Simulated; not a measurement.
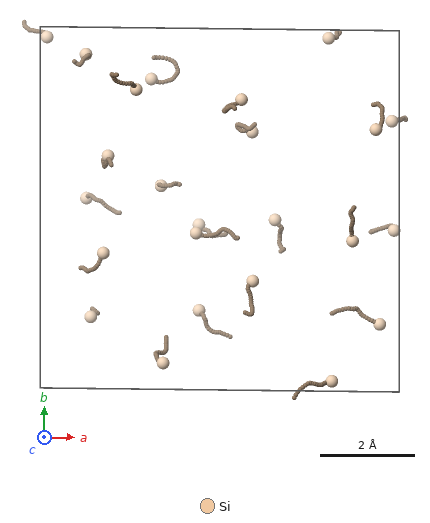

First-principles dynamics of an amorphous cell of composition Si (24 atoms in the cell), 72 fs long. Dots mark each atom's position at evenly spaced times, in the colour of its element; spheres stand at the starting positions. Seen along the c axis in the simulation cell.

All numbers below come from an electronic-structure code, DFT PBE, scalar-relativistic, plane waves, PAW. Run with plane-wave cutoff 320 eV; k-point mesh 1 × 1 × 1; Fermi-Dirac smearing 0.241 eV; volume 0.92 times that of the reference cell; set temperature 2800 K; time step 3 fs.

Input
```yaml
crystal:
  lattice:
    - [7.71905, -0.04436, 0.001374]
    - [-0.04436, 7.782271, 0.26479]
    - [0.001374, 0.26479, 7.527629]
  atoms:
    - { symbol: Si, position: [0.979782016, 0.749290512, 0.3946980347] }
    - { symbol: Si, position: [0.9859363009, 0.4469215842, 0.3733874505] }
    - { symbol: Si, position: [0.2678091443, 0.8289241421, 0.8879378756] }
    - { symbol: Si, position: [0.5609678142, 0.8045131179, 0.8311467204] }
    - { symbol: Si, position: [0.1275547438, 0.9253188107, 0.5601553601] }
    - { symbol: Si, position: [0.3369749274, 0.5631474404, 0.3014766395] }
    - { symbol: Si, position: [0.3424001075, 0.0727871258, 0.731328038] }
    - { symbol: Si, position: [0.654266283, 0.4724782477, 0.3313081795] }
    - { symbol: Si, position: [0.3099304528, 0.8585165121, 0.3205142961] }
    - { symbol: Si, position: [0.4344277143, 0.4333823377, 0.5555301734] }
    - { symbol: Si, position: [0.8126413974, 0.0277443377, 0.8997294065] }
    - { symbol: Si, position: [0.1760370565, 0.3753213904, 0.6884922408] }
    - { symbol: Si, position: [0.1891129047, 0.644782563, 0.5715536989] }
    - { symbol: Si, position: [0.4423815473, 0.4568831115, 0.0228124299] }
    - { symbol: Si, position: [0.0193489207, 0.9714012595, 0.1907916031] }
    - { symbol: Si, position: [0.9461841704, 0.18664433, 0.6324754788] }
    - { symbol: Si, position: [0.9354741078, 0.7257893335, 0.9095663699] }
    - { symbol: Si, position: [0.1290457131, 0.5269482835, 0.0372790182] }
    - { symbol: Si, position: [0.5923164176, 0.3024342419, 0.8114896549] }
    - { symbol: Si, position: [0.8037951353, 0.977037265, 0.4716852289] }
    - { symbol: Si, position: [0.5908615497, 0.7149075078, 0.4738479683] }
    - { symbol: Si, position: [0.4426902833, 0.2196625998, 0.3551703405] }
    - { symbol: Si, position: [0.1409742828, 0.1984884942, 0.3702617162] }
    - { symbol: Si, position: [0.8702585944, 0.4164224726, 0.8824516511] }
  symmetry: { detect: false }
basis:
  ecutwfc: 320
kpoints:
  mp_grid: { grid: [1, 1, 1], shift: [0.25, 0.25, 0.25] }
hamiltonian:
  xc: pbe
scf:
  occupations: { method: fermi_dirac, width: 0.2413 }
  lower_state_search: "off"
  convergence: { dr2_threshold: 1.0e-06 }
output:
  forces: true
  stress: true
md:
  timestep: 3.0
  n_steps: 24
  ensemble: nvt_langevin
  friction: 0.03
  temperature: 2800.0
  initial_velocities: maxwell_boltzmann
  seed: 93915
```

Command:
```bash
dft run input.yaml --threads 2 --pin off --max-ram 5120MiB --backend cpu --events-out ev --progress --plain --runs-dir out
```

### How do the atoms move?

Root-mean-square distances from the starting positions over the second half, with the common drift of all atoms taken out: Si 0.64 Å. That is already a fair part of the typical shortest distance between atoms in the first frame, about 2.3 Å and still growing, as in a liquid, though 72 fs is too short to measure diffusion. Bond changes: 5 Si–Si bonds form between 39 fs and 69 fs; 6 Si–Si bonds break between 45 fs and 60 fs. The mean temperature in the second half is 2865 K (standard deviation 414 K). The potential energy in the second half lies on average 67.3 meV per atom below the first frame. The mean pressure there is 5.2 GPa.

Limits of the set-up: the cutoff lies below the recommended one; the periodic images lie only 7.5 Å apart, so the values are limited by the cell's size.

The run took 18 s on 2 threads of Intel(R) Xeon(R) 6975P-C (Granite Rapids) (shared host), peak memory 0.49 GiB.
